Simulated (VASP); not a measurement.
# A series of single points on CaB$_{2}$

System: CaB$_{2}$ (R-3m, 3 atoms in the cell).
Method: Kohn-Sham DFT of a periodic cell, PBE, VASP PAW PBE potentials, recommended, no spin polarisation (VASP 6.6.1).

The 7 runs differ only in the geometry, by an even scaling of the cell at fixed fractional positions. The structure was built on a prototype by a generator; it need not be a known phase.

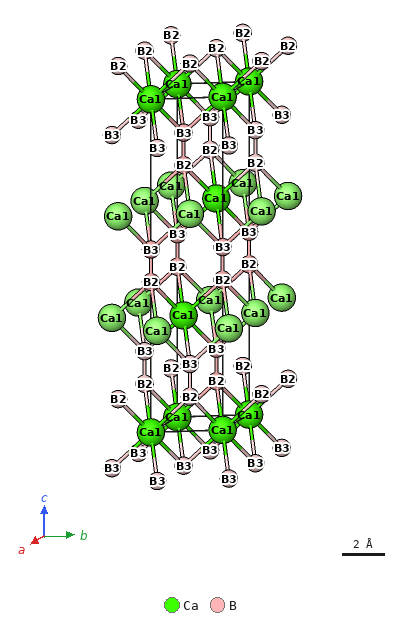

Figure 1. The structure of run 4 (ball-and-stick view of the cell 3 times as large as that of the calculation, set on its symmetry axes, seen slightly off an axis; neighbours outside the cell are drawn fainter; atoms are numbered from 1 in the order of the input).

### INCAR of run 4
```
SYSTEM = CaB2
ALGO = Normal
EDIFF = 1E-7
ENCUT = 520
GGA = PE
ISIF = 2
ISMEAR = -1
LASPH = .True.
LCHARG = .True.
LELF = .True.
LREAL = .False.
LVHAR = .True.
LWAVE = .False.
NBANDS = 15
NELM = 60
PREC = Accurate
SIGMA = 0.05
```

### KPOINTS of run 4
```
k-points
0
Gamma
  9 9 9
  0 0 0
```

### POSCAR of run 4
```
CaB2
1.0
    1.7314800000      0.9996700000      5.4434900000
   -1.7314800000      0.9996700000      5.4434900000
    0.0000000000     -1.9993400000      5.4434900000
Ca B
1 2
Direct
    0.0000000000      0.0000000000      0.0000000000
    0.4511200000      0.4511200000      0.4511200000
    0.5488800000      0.5488800000      0.5488800000
```

Command:
```bash
cat potpaw_PBE.64/Ca_sv/POTCAR potpaw_PBE.64/B/POTCAR > POTCAR
mpirun -np 1 vasp_std > vasp.out
```

Run 5 has the same physical settings and fractional positions; its lattice vectors (Å) are:
```
   1.742947    1.006291    5.479541
  -1.742947    1.006291    5.479541
   0.000000   -2.012581    5.479541
```

### Results, with one run withheld

| run | volume per atom (Å³) | free energy per atom, from the lowest run given (meV) | pressure (GPa) |
| --- | --- | --- | --- |
| 1 | 17.714 | 14.75 | 4.21 |
| 2 | 18.091 | 6.55 | 2.70 |
| 3 | 18.467 | 1.73 | 1.32 |
| 4 | 18.844 | 0.00 | 0.08 |
| 5 | 19.221 | ? | ? |
| 6 | 19.598 | 4.70 | −2.10 |
| 7 | 19.975 | 10.66 | −3.04 |

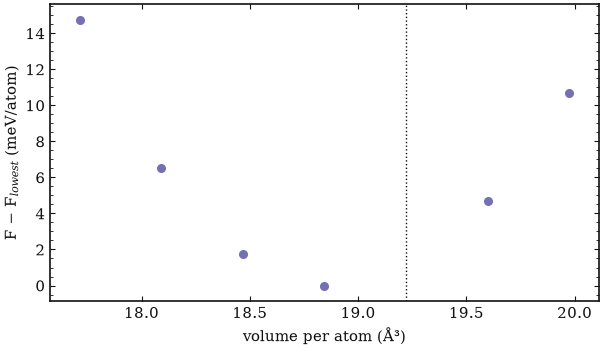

Figure 2. Free energy per atom of the runs given; the dotted line marks run 5.

What should run 5 give?

A cubic polynomial in V^(−2/3) (the Birch–Murnaghan form), fitted to the 6 runs given, misses them by at most 0.01 meV per atom. With x = V^(−2/3) − 0.14167 Å⁻², it reads F = 0.14889 + 511.55 x + 3.9376e+05 x² − 4.3578e+05 x³ (meV per atom). At run 5 it gives 1.07 meV per atom, and the run itself gives 1.07. The slope of the fit gives a pressure −dF/dV of −1.02 GPa there, and the run prints −1.06 GPa. The fit has its minimum at 18.883 Å³ per atom, where V d²F/dV² gives 59.2 GPa. Cell shape and fractional positions are held, so this is the stiffness under even scaling; the relaxed bulk modulus wasn't computed.

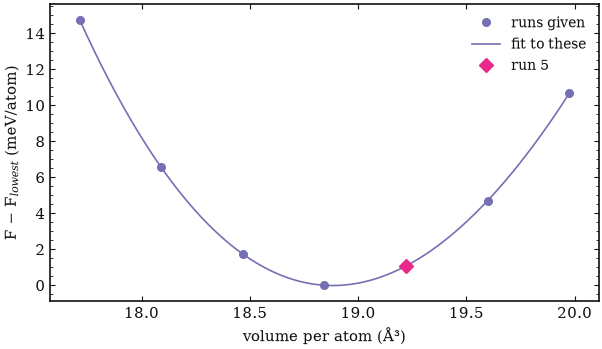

Figure 3. The fit and the withheld run.

### OSZICAR and lines of OUTCAR (run 5)
```
N       E                     dE             d eps       ncg     rms          rms(c)
DAV:   1     0.904202185433E+02    0.90420E+02   -0.73453E+03  2550   0.969E+02
DAV:   2    -0.901223963232E+01   -0.99432E+02   -0.94410E+02  3173   0.233E+02
DAV:   3    -0.124295966849E+02   -0.34174E+01   -0.33821E+01  4047   0.409E+01
DAV:   4    -0.125897101902E+02   -0.16011E+00   -0.16003E+00  3510   0.672E+00
DAV:   5    -0.125911847477E+02   -0.14746E-02   -0.14745E-02  3839   0.656E-01    0.600E+00
DAV:   6    -0.119917024404E+02    0.59948E+00   -0.70210E-01  3124   0.368E+00    0.323E+00
DAV:   7    -0.118274268025E+02    0.16428E+00   -0.48278E-01  2743   0.326E+00    0.717E-01
DAV:   8    -0.118244901452E+02    0.29367E-02   -0.52333E-02  3487   0.125E+00    0.139E-01
DAV:   9    -0.118250491507E+02   -0.55901E-03   -0.58583E-03  3305   0.466E-01    0.946E-02
DAV:  10    -0.118249510433E+02    0.98107E-04   -0.17965E-03  3231   0.216E-01    0.289E-02
DAV:  11    -0.118249711447E+02   -0.20101E-04   -0.14999E-04  2972   0.873E-02    0.161E-02
DAV:  12    -0.118249682996E+02    0.28452E-05   -0.20468E-05  4041   0.226E-02    0.348E-03
DAV:  13    -0.118249683082E+02   -0.86573E-08   -0.78605E-07  3310   0.535E-03
   1 F= -.11824968E+02 E0= -.11820520E+02  d E =-.889737E-02
[... from OUTCAR:]
  free energy    TOTEN  =       -11.82496831 eV
  energy without entropy =      -11.81607094  energy(sigma->0) =      -11.82051962
 E-fermi :   1.6869     XC(G=0):  -8.9154     alpha+bet : -9.0378
  free  energy   TOTEN  =       -11.8249683082 eV
  energy  without entropy=      -11.8160709358  energy(sigma->0) =      -11.82051962
```

Wall-clock times with 3 atoms in the input: PBE single point, 2.5 min; PBE equation of state (6 runs), 1.8 to 3.1 min each. They ran on one MPI rank of AMD EPYC 9R45 (Zen 5). The times give a sense of scale, and aren't a controlled comparison. The hosts were shared with other jobs, which can slow a run.
